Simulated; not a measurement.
System: GaN, space group P6_3/mmc (No. 194) (cell built by us, not taken from a database).

Structure:
```xyz
4
Lattice="3.3069 0.0000 0.0000 -1.6535 2.8639 0.0000 0.0000 0.0000 4.7229" Properties=species:S:1:pos:R:3 pbc="T T T"
Ga    0.0000    1.9093    1.1807
Ga    1.6535    0.9546    3.5422
N     1.6535    0.9546    1.1807
N     0.0000    1.9093    3.5422
```

Method: perturbation theory at the zone centre of a relaxed insulator, optical modes (intensities summed over a level), dielectric tensors and Born charges, a negative frequency is imaginary, spin-unpolarised plane waves. Level: PBEsol.

```
            setting   value
periodic directions       3
         potentials     PAW
        wave cutoff  420 eV
             k mesh   9×9×4
```

Predict the infrared spectrum of the zone-centre phonons.

One mode is imaginary, the softest at 354.7i cm⁻¹, so the structure is dynamically unstable. The strongest infrared line is at 635.5 cm⁻¹, the only infrared-active level among the modes of real frequency.

```
frequency (cm⁻¹)  degeneracy  infrared ((debye/Å)²/amu)
          -354.7           1                       50.9
           136.4           1                          0
           155.7           2                          0
           425.9           1                          0
           635.5           2                       59.1
           651.9           2                          0
```

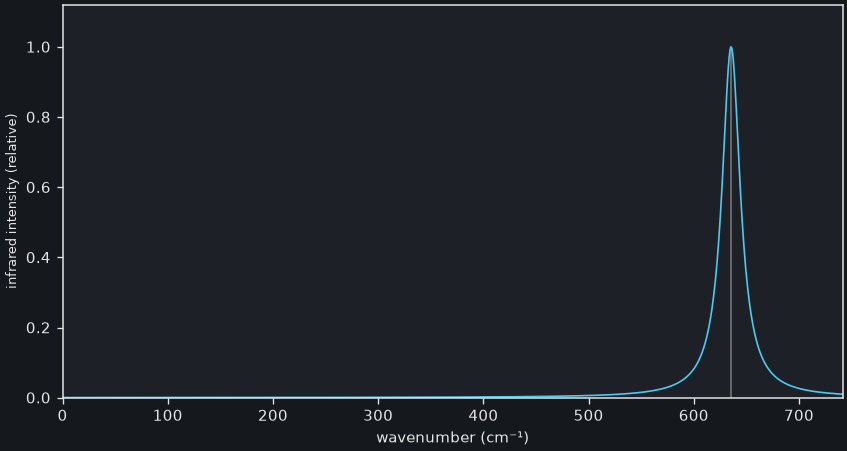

Lines are broadened by Lorentzians of 21 cm⁻¹ full width; the spectrum is scaled to its strongest line. These are zero-field (TO) frequencies; inactive modes don't show. Modes with imaginary frequency are left out of the spectrum.

Keep in mind: response not fully shown to be converged on the k mesh.

Time and hardware: the PBEsol phonon run behind this took 3.6 min (wall time) on 2 threads of Arm Neoverse N1, with a peak memory of 1.1 GiB. The command was `dft run input.yaml --threads 2 --pin off --max-ram 2211MiB --backend cpu --events-out ev --progress --plain --runs-dir out`. The host was shared with other jobs. The program was a development build.
